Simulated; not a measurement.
System: In (space group Im-3m).

Calculation: plane-wave DFT, scalar-relativistic PAW made under PBE with cores redone for the functional, no dispersion; the given relaxed cell is scaled uniformly, energy at zero smearing counts from the unscaled cell, pressure at the given Fermi-Dirac smearing is positive in compression. All runs: no spin polarisation.

- wave cutoff: 420 eV
- smearing width: 0.1 eV

Settings that differ: RPBE: k mesh 13×13×13; LDA: k mesh 14×14×14; V(given) differs: RPBE 29.19 Å³/atom, LDA 24.87 Å³/atom.

Describe the result: the energy change per atom against V/V(given), with one curve for each functional. The cases: RPBE; LDA.

The fitted equilibrium volumes, smallest first, are LDA 24.78, RPBE 29.03 Å³/atom. The fitted bulk moduli, smallest first, are RPBE 29.1, LDA 48.0 GPa.

RPBE:
```
V/V(given)  energy change per atom (meV)
      0.88                         45.41
      0.92                         17.42
      0.96                          3.35
      1.00                          0.00
      1.04                          4.94
      1.08                         16.25
      1.12                         32.46
```

LDA:
```
V/V(given)  energy change per atom (meV)
      0.88                         65.90
      0.92                         25.69
      0.96                          5.26
      1.00                          0.00
      1.04                          6.41
      1.08                         21.88
      1.12                         44.42
```

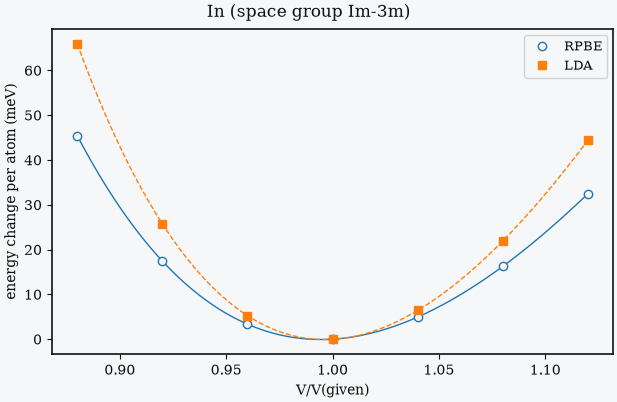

Cost: 14 timed runs behind this took 0.75 to 1.5 s of wall time each (median 1 s), on 2 threads (processor not recorded). The program was a development build.
